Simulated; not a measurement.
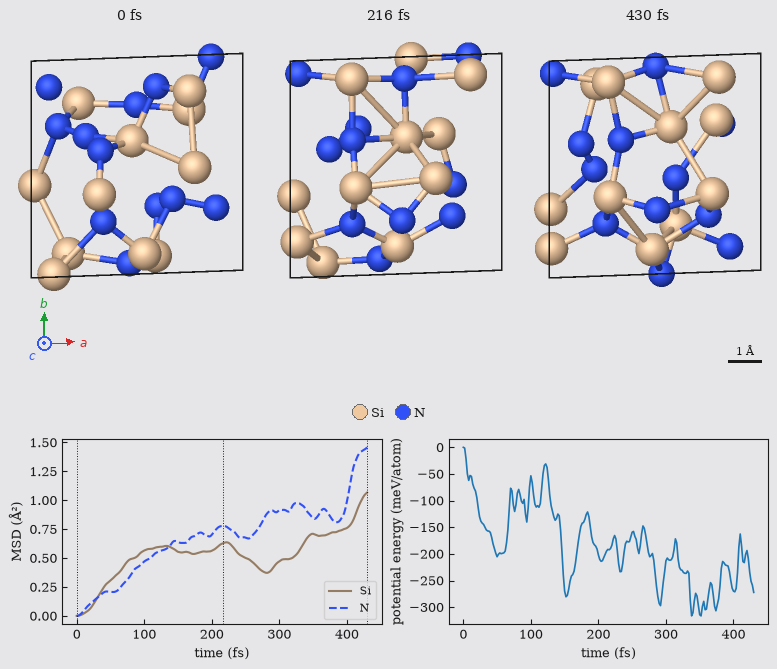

A Born-Oppenheimer molecular dynamics run of an amorphous cell of composition Si$_{11}$N$_{12}$ (23 atoms in the cell), 430 fs long. It starts from the last geometry of an earlier run, with fresh velocities. Frames and the history of the run. The picture is a ball-and-stick view of the simulation cell, seen along the c axis. Atoms that leave the cell re-enter on the other side. Bonds to atoms that aren't drawn are left out.

Level of theory: DFT PBE, scalar-relativistic, plane waves, PAW. Set-up: plane-wave cutoff 420 eV; k-point mesh 1 × 1 × 1; Fermi-Dirac smearing 0.248 eV; set temperature 2880 K; time step 2 fs.

Describe the run.

Root-mean-square distances from the starting positions over the second half, with the common drift of all atoms taken out: N 0.95 Å, Si 0.79 Å. That is a large part of the typical shortest distance between atoms in the first frame, about 1.6 Å and still growing: the atoms leave their places as in a liquid. Bond changes: 11 N–Si bonds break between 44 fs and 418 fs; 10 N–Si bonds form between 50 fs and 386 fs; 8 Si–Si bonds form between 64 fs and 392 fs; 9 Si–Si bonds break between 78 fs and 400 fs; 2 N–Si contacts open and close in turn. Over the second half the temperature averages 3018 K (spread ±463 K). The potential energy still changes at the end, so equilibrium isn't shown. The potential energy in the second half lies on average 228 meV per atom below the first frame. The mean pressure there is 5.4 GPa.

Limits of the set-up: the periodic images lie only 6.4 Å apart, so the values are limited by the cell's size.

The run took 4 min on 2 threads of Arm Neoverse V2, on a shared host, peak memory 0.41 GiB.
